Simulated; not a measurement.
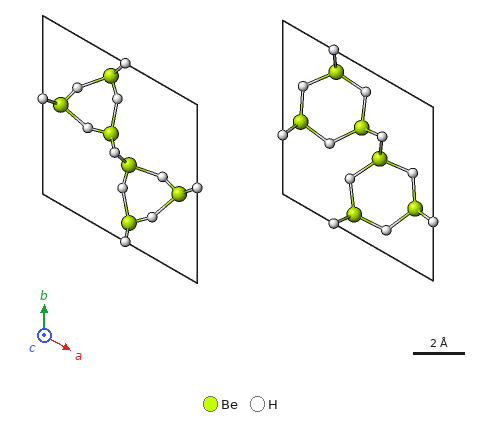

Two geometries of solid BeH2 (a generated structure, set up in P-62c) (coarse preliminary run), drawn at one scale. One is the start of a relaxation, the other its converged end. The picture is a ball-and-stick view of the cell of the calculation, seen along the c axis.

The calculation used an electronic-structure code, DFT PBE, scalar-relativistic, plane waves, PAW. Settings: plane-wave cutoff 420 eV; k-point mesh 3 × 3 × 4; occupations gaussian; smearing width 0.1 eV; no spin polarisation; cell and atoms relaxed; force threshold 0.04 eV/Å; at most 70 steps.

> Which of the two is the end point?

The right one is the relaxed one. Over 11 accepted moves (12 points after the start) the energy falls by 988 meV per atom. Largest force component: 14 eV/Å at the start, 0.011 eV/Å at the end. The pressure goes from 32.56 to 0.04 GPa. The SCF was repeated once at an unchanged geometry on a basis and grid sized afresh for the cell, which shifted the energy by 1.0 meV per atom at most. The largest moves relative to the cell, 1.34 Å, are those of H atoms. By element the largest moves are H 1.34 Å, Be 0.58 Å. Cell: a = b 7.080 → 6.890 Å (−2.7 %), c 4.039 → 4.461 Å (+10.5 %). Volume +4.6 %. Among the contacts that change: Be–H 0.948 → 1.418 Å, Be–H 1.261 → 1.422 Å, Be–H 1.411 → 1.433 Å. Among the angles between lasting bonds that change: Be–H–Be 153.8° → 117.1°, H–Be–H 86.2° → 122.9°, H–Be–H 123.9° → 100.4°. The space group stays P-62c (No. 190). Cost: 51 s on 1 thread of Arm Neoverse V2 (shared host), peak memory 0.34 GiB.
